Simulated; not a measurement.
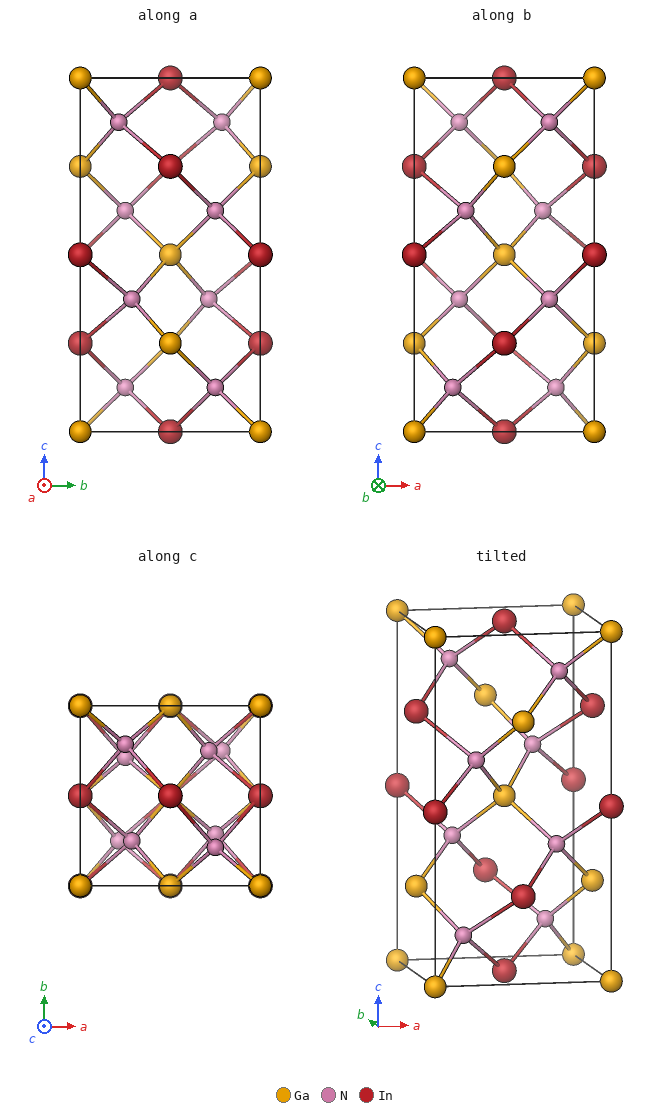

Ball-and-stick model, viewed along the a axis, along the b axis, along the c axis and slightly off an axis. Lines trace the edges of the conventional unit cell.

Lattice parameters: a = 4.771 Å, b = 4.771 Å, c = 9.365 Å, α = 90.00°, β = 90.00°, γ = 90.00°.

> From the views, write a table of Wyckoff sites, with free fractional coordinates to two decimals.

Space group I-42d (No. 122).
```csv
atom,site,x,y,z
Ga,4a,0.00,0.00,0.00
N,8d,0.21,0.25,0.1250
In,4b,0.50,0.50,0.00
```

It goes back to a structure type filled with these elements by a generator (whether the compound takes this form wasn't checked). Earlier steps of the study, as a rule a relaxation of our own, may have changed the cell and positions, so they can lie some per cent off the listed ones. A calculation with the program used it as input.

Cost: the HSE06 single point behind this (8 atoms in its input) took 50 s of wall time on 4 threads of Intel Xeon 6975P-C (Granite Rapids), with a peak memory of 2 GiB. The host was shared with other jobs. The program was a development build.
